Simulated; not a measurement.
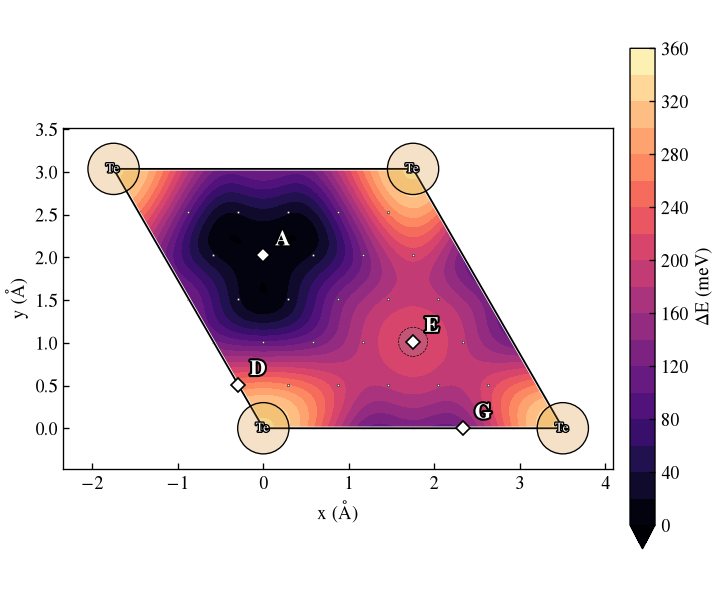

Cl on a two-dimensional sheet of Te₂Mo of the 1H type (3 atoms of substrate and one adsorbate in a 1 × 1 cell). Cl is moved over the surface cell; relaxed at each place: the height of the adsorbate's atoms; substrate rigid; the origin of the map has the adsorbate above Te2. Places are given modulo a cell vector. The map is drawn in real space over the plane of the surface. The grid has 6 × 6 points; 10 points were computed and 26 follow by symmetry. Energies are in meV, from the lowest grid point. With one adsorbate in each 1 × 1 cell, its nearest image is 3.5 Å away, so neighbouring adsorbates interact. Method: DFT PBE+D3(BJ), scalar-relativistic, plane waves, PAW. Settings: cutoff 420 eV, k-mesh 9×9×1, gaussian smearing 0.05 eV, spin-polarised.

The picture shows filled contours, dots at the grid points, labelled circles for the atoms of the top layer and small ones for the second layer, the outline of one cell of the plane, lettered points. Between grid points the surface is interpolated.

Q: Is E the lowest point of the computed grid?

A: No. E lies 214 meV above the lowest grid point, which is at a threefold hollow, (2/6, 4/6) of the cell vectors. It is a local maximum.

Q: Rank the lettered points by energy, lowest first.

A: A (0 meV), G (123 meV), E (214 meV), D (260 meV).

PAW datasets: the set soft_1.

Timing: the run behind this (4 atoms in its input) took 7.5 min on 2 threads of Intel Xeon 6975P-C (Granite Rapids). Launch command: `dft run input.yaml --threads 2 --pin off --max-ram 6144MiB --backend cpu --events-out ev --progress --plain --runs-dir out`. The host was shared, so the time is rough. The program was a development build.
